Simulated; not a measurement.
# Calculations on H₁₄C₄O

### Relaxation

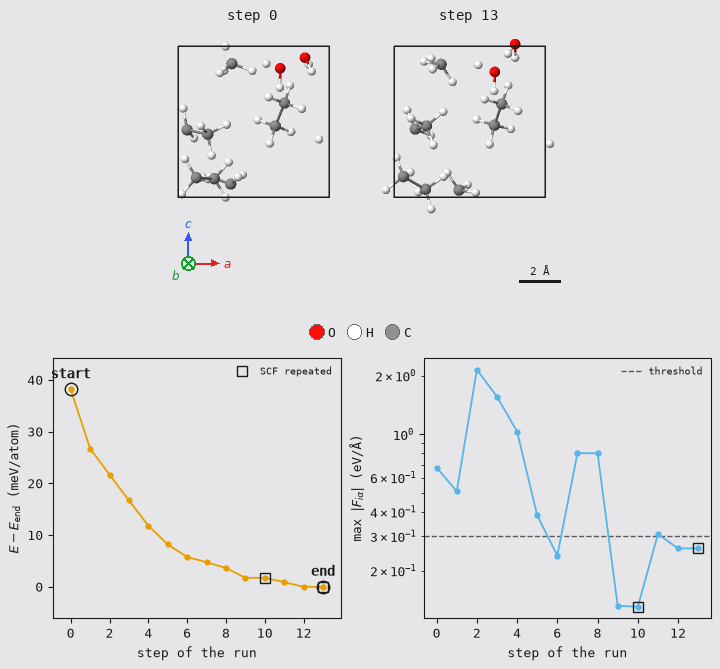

First and last geometry of a relaxation of an amorphous cell of composition H$_{14}$C$_{4}$O, with the history of the run. The picture is a ball-and-stick view of the cell of the calculation, seen along the b axis.

The cell holds 2 H2O + 4 C2H6. The run prepares the start of a later molecular dynamics calculation, from a guessed geometry.

Level of theory: DFT PBE, scalar-relativistic, plane waves, PAW. Set-up: plane-wave cutoff 420 eV; k-point mesh 1 × 1 × 1; occupations fermi dirac; smearing width 0.05 eV; no spin polarisation; atoms relaxed in a fixed cell; force threshold 0.3 eV/Å; at most 15 steps.

What do the curves and the structures tell?

It converged. The largest move is that of an H atom, 1.39 Å along [3 1 −2]. Largest moves by element: H 1.39 Å, O 0.75 Å, C 0.70 Å. The lattice vectors keep their values. Among the contacts that change: H–O 0.969 → 0.983 Å, C–C 1.524 → 1.538 Å, C–H 1.093 → 1.106 Å. After 11 accepted moves (13 points after the start) the energy has fallen by 38.2 meV per atom. The largest force component goes from 0.67 to 0.26 eV/Å. 2 steps only repeated the SCF at the same geometry. The forces were under the threshold at step 6 (counted from 0), but the run went on from there. The run took 39 s on 1 thread of Arm Neoverse V1, on a shared host, peak memory 0.43 GiB.

Limits of the set-up: the program's low-accuracy preset was used; the periodic images lie only 7.5 Å apart, so the values are limited by the cell's size.

### Dynamics

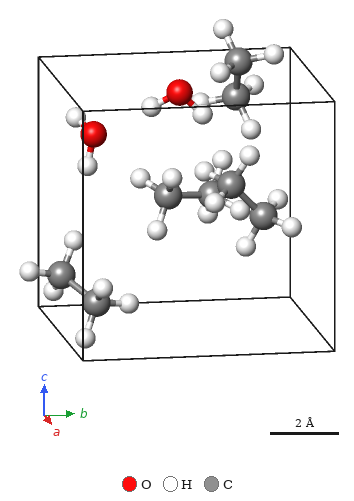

Starting frame of a dynamics run of a periodic cell with 2 H2O + 4 C2H6 at 0.606 g/cm³. The picture is a ball-and-stick view of the simulation cell, seen slightly off an axis.

Method: DFT PBE, scalar-relativistic, plane waves, PAW.

Input
```yaml
accuracy: low
crystal:
  lattice:
    - [7.536122, 0.0, 0.0]
    - [0.0, 7.536122, 0.0]
    - [0.0, 0.0, 7.536122]
  atoms:
    - { symbol: O, position: [0.66622755, 1.10143423, 0.83124022] }
    - { symbol: H, position: [0.66194644, 1.07793761, 0.70460672] }
    - { symbol: H, position: [0.55700369, 1.05015317, 0.8773077] }
    - { symbol: O, position: [0.80041021, 0.41900551, 1.01569013] }
    - { symbol: H, position: [0.80060874, 0.5107558, 0.9249842] }
    - { symbol: H, position: [0.75310338, 0.31556965, 0.95186078] }
    - { symbol: C, position: [0.06072819, 0.08036251, 0.13725011] }
    - { symbol: C, position: [0.2066168, 0.19400454, 0.05319791] }
    - { symbol: H, position: [0.10745573, -0.05436748, 0.1660671] }
    - { symbol: H, position: [0.01463119, 0.13861815, 0.2629796] }
    - { symbol: H, position: [-0.05512928, 0.06951887, 0.04858036] }
    - { symbol: H, position: [0.16045091, 0.3307173, 0.03462674] }
    - { symbol: H, position: [0.32740573, 0.19823925, 0.13648506] }
    - { symbol: H, position: [0.24520075, 0.14309538, -0.07880614] }
    - { symbol: C, position: [0.71170632, 0.64010572, 0.61853627] }
    - { symbol: C, position: [0.66306545, 0.77709479, 0.47758245] }
    - { symbol: H, position: [0.75464654, 0.7055821, 0.74186242] }
    - { symbol: H, position: [0.59879247, 0.55377088, 0.65033933] }
    - { symbol: H, position: [0.82071181, 0.55527826, 0.57274907] }
    - { symbol: H, position: [0.63198497, 0.71258379, 0.35096486] }
    - { symbol: H, position: [0.54553934, 0.85486612, 0.51590278] }
    - { symbol: H, position: [0.77287896, 0.86993814, 0.45263031] }
    - { symbol: C, position: [0.42869291, 0.71934614, 1.04779624] }
    - { symbol: C, position: [0.31050502, 0.73027641, 0.88174772] }
    - { symbol: H, position: [0.35076311, 0.67233314, 1.16268137] }
    - { symbol: H, position: [0.54030936, 0.6268454, 1.03058967] }
    - { symbol: H, position: [0.4854502, 0.84969337, 1.08346518] }
    - { symbol: H, position: [0.38613553, 0.77635957, 0.76426639] }
    - { symbol: H, position: [0.25483709, 0.59914089, 0.84930939] }
    - { symbol: H, position: [0.19722946, 0.8211512, 0.89987703] }
    - { symbol: C, position: [0.13875478, 0.66464415, 0.45295544] }
    - { symbol: C, position: [0.21285038, 0.47754239, 0.47352249] }
    - { symbol: H, position: [0.0317918, 0.66736753, 0.35433748] }
    - { symbol: H, position: [0.08510075, 0.71559701, 0.57825402] }
    - { symbol: H, position: [0.24101263, 0.75831264, 0.409359] }
    - { symbol: H, position: [0.32473313, 0.47375125, 0.56697441] }
    - { symbol: H, position: [0.11128882, 0.38522446, 0.52333874] }
    - { symbol: H, position: [0.26003783, 0.42549087, 0.34594083] }
basis:
  ecutwfc: 420.0
kpoints:
  mp_grid: { grid: [1, 1, 1] }
hamiltonian:
  xc: pbe
scf:
  occupations: { method: fermi_dirac, width: 0.05 }
  lower_state_search: "off"
md:
  timestep: 0.5
  n_steps: 260
  ensemble: nvt_langevin
  temperature: 400.0
  initial_velocities: maxwell_boltzmann
  seed: 41208
  friction: 0.02
```

Command:
```bash
dft run input.yaml --threads 1 --pin off --max-ram 3072MiB --backend cpu --events-out ev --progress --plain --runs-dir out
```

Q: Predict how the run goes.

A: The mean temperature in the second half is 346 K (standard deviation 39 K). The potential energy in the second half lies on average 36.6 meV per atom above the first frame. Root-mean-square distances from the starting positions over the second half, with the common drift of all atoms taken out: H 0.52 Å, C 0.30 Å, O 0.26 Å. The heavy atoms stay within a fraction of a molecule's size of their starting places; so short a run doesn't tell a liquid from a solid.

Along the run (each row but the first and the last is the mean over the interval that it begins):

```tsv
time (fs)	potential energy (meV/atom)	T (K)
0.0	0.0	389
13.0	21.9	233
26.0	27.8	237
39.0	31.9	281
52.0	33.0	322
65.0	35.0	319
78.0	39.0	315
91.0	38.2	344
104.0	35.5	376
117.0	35.4	375
130.0	34.0	392
```

The paths of the atoms:

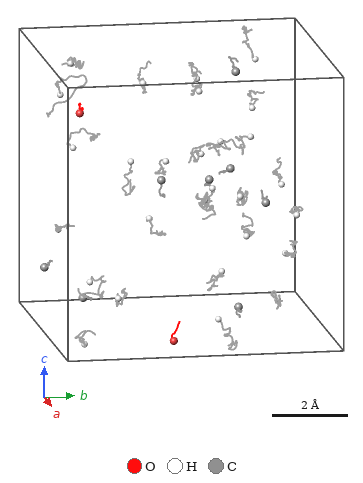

Limits of the set-up: the program's low-accuracy preset was used; the periodic images lie only 7.5 Å apart, so the values are limited by the cell's size.

Cost: 9.6 min on 1 thread of Arm Neoverse V1 (shared host), peak memory 0.44 GiB.

### Dynamics

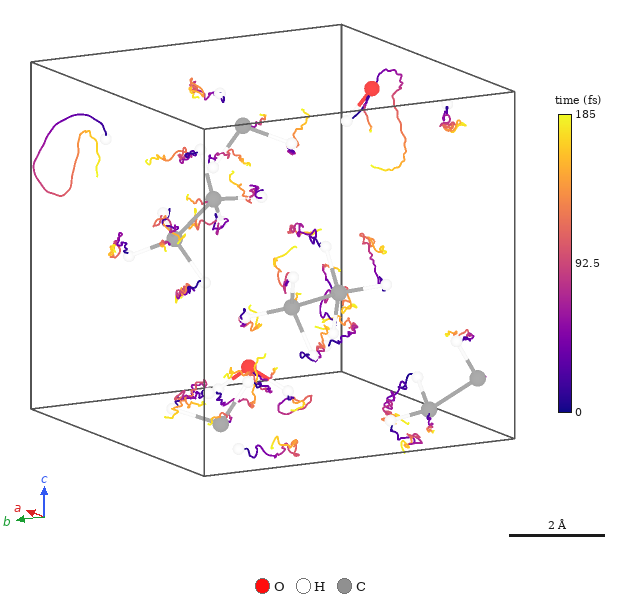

A Born-Oppenheimer molecular dynamics run of a periodic cell with 2 H2O + 4 C2H6 at 0.606 g/cm³, 185 fs long. It starts from the last geometry of an earlier run, with fresh velocities. Lines trace each atom's path, coloured by time; spheres stand at the starting positions. Seen from a free direction in the simulation cell.

Method: DFT PBE, scalar-relativistic, plane waves, PAW. Run with plane-wave cutoff 420 eV; k-point mesh 1 × 1 × 1; Fermi-Dirac smearing 0.05 eV; low-accuracy preset; constant energy (NVE); velocities drawn for 400 K; time step 0.5 fs.

Input file:
```yaml
accuracy: low
crystal:
  lattice:
    - [7.536122, 0.0, 0.0]
    - [0.0, 7.536122, 0.0]
    - [0.0, 0.0, 7.536122]
  atoms:
    - { symbol: O, position: [0.69291582, 1.07300266, 0.88276124] }
    - { symbol: H, position: [0.75850092, 1.11730142, 0.78107478] }
    - { symbol: H, position: [0.63844818, 0.96075292, 0.84373195] }
    - { symbol: O, position: [0.79135079, 0.41456719, 1.0982185] }
    - { symbol: H, position: [0.88794319, 0.45913897, 1.02030164] }
    - { symbol: H, position: [0.73273305, 0.32141876, 1.03002199] }
    - { symbol: C, position: [0.06337443, 0.0833808, 0.17080274] }
    - { symbol: C, position: [0.21532885, 0.15544284, 0.05896629] }
    - { symbol: H, position: [0.08015098, -0.05997946, 0.21724957] }
    - { symbol: H, position: [0.03697417, 0.16644791, 0.2917979] }
    - { symbol: H, position: [-0.05477818, 0.08190361, 0.09276224] }
    - { symbol: H, position: [0.18768959, 0.29490104, 0.04781559] }
    - { symbol: H, position: [0.32887932, 0.12965279, 0.12763436] }
    - { symbol: H, position: [0.23287828, 0.08707479, -0.07119306] }
    - { symbol: C, position: [0.7120281, 0.57280144, 0.6139373] }
    - { symbol: C, position: [0.64148034, 0.73725577, 0.53110784] }
    - { symbol: H, position: [0.76867132, 0.58295729, 0.74712602] }
    - { symbol: H, position: [0.59943325, 0.48083439, 0.63238595] }
    - { symbol: H, position: [0.79813143, 0.49830065, 0.52431823] }
    - { symbol: H, position: [0.55115145, 0.68970006, 0.41750567] }
    - { symbol: H, position: [0.56107337, 0.81903077, 0.6297782] }
    - { symbol: H, position: [0.74434374, 0.82681581, 0.47122154] }
    - { symbol: C, position: [0.45420926, 0.69324038, 1.02940465] }
    - { symbol: C, position: [0.28427326, 0.71632717, 0.92412361] }
    - { symbol: H, position: [0.43817727, 0.61401908, 1.14475307] }
    - { symbol: H, position: [0.5704259, 0.63091605, 0.95260847] }
    - { symbol: H, position: [0.49542978, 0.82632252, 1.07970387] }
    - { symbol: H, position: [0.2894198, 0.80936054, 0.81330194] }
    - { symbol: H, position: [0.22191815, 0.59502424, 0.87201062] }
    - { symbol: H, position: [0.1902333, 0.78285735, 1.01834686] }
    - { symbol: C, position: [0.11716443, 0.65226491, 0.42655525] }
    - { symbol: C, position: [0.19538955, 0.45713269, 0.43157416] }
    - { symbol: H, position: [0.03493555, 0.63050235, 0.30068305] }
    - { symbol: H, position: [0.03147218, 0.69534942, 0.53417259] }
    - { symbol: H, position: [0.22202565, 0.74391454, 0.38695607] }
    - { symbol: H, position: [0.28727398, 0.44831041, 0.54620606] }
    - { symbol: H, position: [0.09602755, 0.35975033, 0.46396321] }
    - { symbol: H, position: [0.2637162, 0.43750567, 0.3005881] }
basis:
  ecutwfc: 420.0
kpoints:
  mp_grid: { grid: [1, 1, 1] }
hamiltonian:
  xc: pbe
scf:
  occupations: { method: fermi_dirac, width: 0.05 }
  lower_state_search: "off"
md:
  timestep: 0.5
  n_steps: 370
  ensemble: nve
  temperature: 400.0
  initial_velocities: maxwell_boltzmann
  seed: 758509
```

Command:
```bash
dft run input.yaml --threads 1 --pin off --max-ram 3072MiB --backend cpu --events-out ev --progress --plain --runs-dir out
```

What do the traces tell about the motion?

In the second half of the run the atoms are, in the root-mean-square, this far from where they began (common drift taken out): H 0.86 Å, O 0.70 Å, C 0.48 Å. The heavy atoms stay within a fraction of a molecule's size of their starting places; so short a run doesn't tell a liquid from a solid. The mean temperature in the second half is 363 K (standard deviation 31 K). The potential energy in the second half lies on average 4.7 meV per atom above the first frame.

Limits of the set-up: the program's low-accuracy preset was used; the periodic images lie only 7.5 Å apart, so the values are limited by the cell's size.
